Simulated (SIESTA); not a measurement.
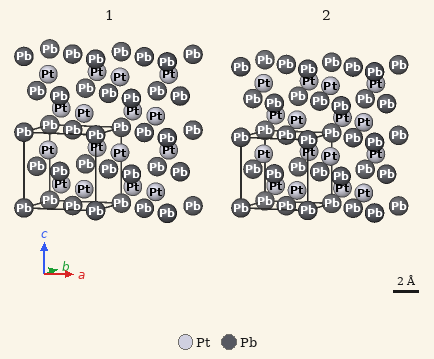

Two geometries of solid PtPb (a generated structure, set up in F-43m), drawn at one scale. One is the start of a relaxation, the other its converged end. A spheres-only model of the conventional cell (4 times the calculation's cell), repeated 2 × 1 × 2 with one cell outlined, seen slightly off an axis. Lengths and directions refer to the drawn axes.

Theory: Kohn-Sham DFT of a periodic cell, LDA, PseudoDojo 0.4 standard, converted to PSML (SIESTA). (k-point mesh 6 × 6 × 6; occupations fermi-dirac; smearing width 0.05 eV; basis DZP; no spin polarisation)

Which one is relaxed?

Structure 1 is the relaxed one. The run lets cell and atoms move. Over 6 geometry steps the energy falls by 0.751 eV per cell of the calculation. All forces vanish by symmetry, so only the cell relaxes. The pressure goes from 27.48 to −0.04 GPa. No atom moves by more than 0.005 Å relative to the cell. Cell: a = b = c 5.730 → 6.147 Å (+7.3 %). Volume +23.5 %. Among the contacts that change: Pb–Pt 2.481 → 2.662 Å. The space group stays F-43m (No. 216). The run took 5.6 min on 1 thread of Intel(R) Xeon(R) CPU @ 2.60GHz (Ice Lake) (shared host), peak memory 0.43 GiB.
